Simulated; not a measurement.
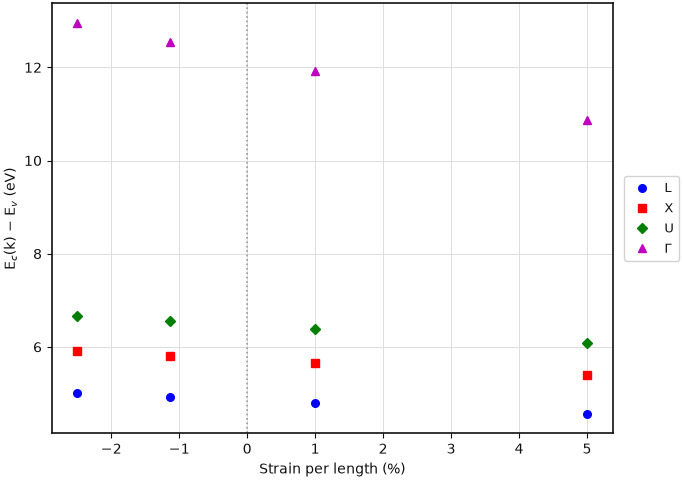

Lowest conduction level at each named k point, counted from the valence-band top at W. The names follow the standardised cell of this lattice; in reduced coordinates of the cell that was run, L is (0.5, 0.5, 0.5), X is (0.5, 0, 0.5), U is (0.625, 0.25, 0.625) and W is (0.5, 0.25, 0.75). One run is left out (dotted line).

System: rocksalt NaH, space group Fm-3m (No. 225), 2 atoms in the primitive cell, relaxed with r2SCAN; unstrained, cubic a = 4.795 Å. All lengths are scaled by the strain listed; symmetry fixes the atoms. Points keep the names and reduced coordinates of the unstrained primitive cell. HSE06, built-in PAW set, no spin polarisation, no spin-orbit coupling, 6×6×6 k mesh, 420 eV cutoff, fixed occupations.

```csv
strain,L (eV),X (eV),U (eV),Γ (eV)
−2.5 %,5.01,5.90,6.67,12.95
−1.13 %,4.92,5.80,6.55,12.54
+1 %,4.79,5.65,6.38,11.92
+5 %,4.56,5.39,6.08,10.87
```

Estimate the values at 0 %.

Answer. Fits through the other points give 4.85 eV at L (a straight line), 5.72 eV at X (a straight line), 6.46 eV at U (a straight line) and 12.20 eV at Γ (a parabola). The run itself gives 4.85, 5.72, 6.45 and 12.20 eV, within 0.01 eV of the estimates.

The PAW data sets were made with another functional.

Time and hardware: 5 timed runs behind this (HSE06 single point; inputs of 2 atoms) needed 7.5 to 18 s of wall time each (median 9.1 s), on 2 to 4 threads of Arm Neoverse V1 (where recorded). Some hosts were shared, and the program was a development build.
